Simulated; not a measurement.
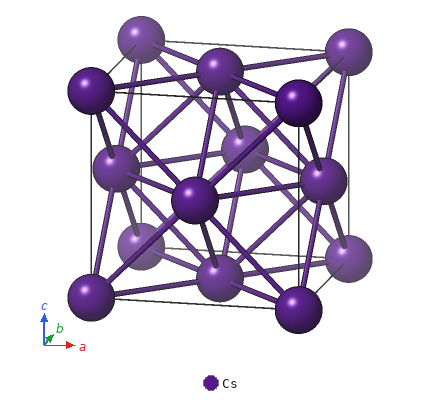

The structure; the drawing may span several cells.

Structure (in its standard cell), the input geometry of an electronic-structure calculation (not necessarily at equilibrium); the starting structure was generated, so it need not be a known form of this composition:

```
Cs
1.0
     7.62252    0.00000    0.00000
     0.00000    7.62252    0.00000
     0.00000    0.00000    7.62252
Cs
4
Direct
  0.00000 0.00000 0.00000
  0.00000 0.50000 0.50000
  0.50000 0.00000 0.50000
  0.50000 0.50000 0.00000
```

### Predict the [211] zone-axis pattern (300 kV, kinematic, B = 0.8 Å²).

The spots form a rectangular net whose two shortest vectors correspond to d = 4.40 Å and 2.69 Å, 90.0° apart. They are -1 1 1 and 0 -2 2. The pattern has symmetry 2mm. The lattice centring (F) removes all reflections that break h + k = 2n, h + l = 2n.

Strongest reflections with d > 1.05 Å, one of each family (|F|² from tabulated Gaussian fits of the electron scattering factors, times a small damping for the curvature of the Ewald sphere):

```json
{"hkl": "1 -1 -1", "d (Å)": "4.401", "I (strongest = 100)": "100"}
{"hkl": "0 2 -2", "d (Å)": "2.695", "I (strongest = 100)": "51"}
{"hkl": "1 1 -3", "d (Å)": "2.298", "I (strongest = 100)": "39"}
{"hkl": "2 -2 -2", "d (Å)": "2.200", "I (strongest = 100)": "36"}
{"hkl": "2 0 -4", "d (Å)": "1.704", "I (strongest = 100)": "20"}
{"hkl": "3 -3 -3", "d (Å)": "1.467", "I (strongest = 100)": "14"}
```

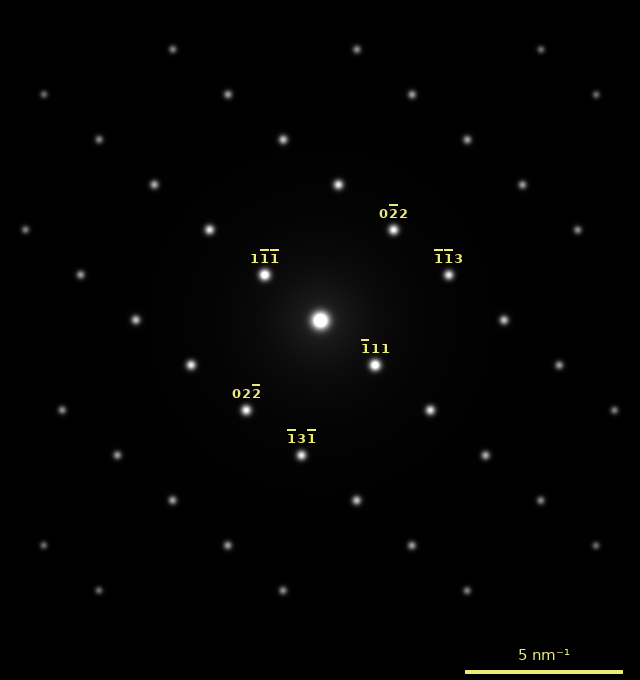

Calculated pattern, seen from the source side with [211] pointing towards the source.

The PBE single point behind this needed 1.1 s of wall time on 4 threads (processor not recorded). The program was a development build.
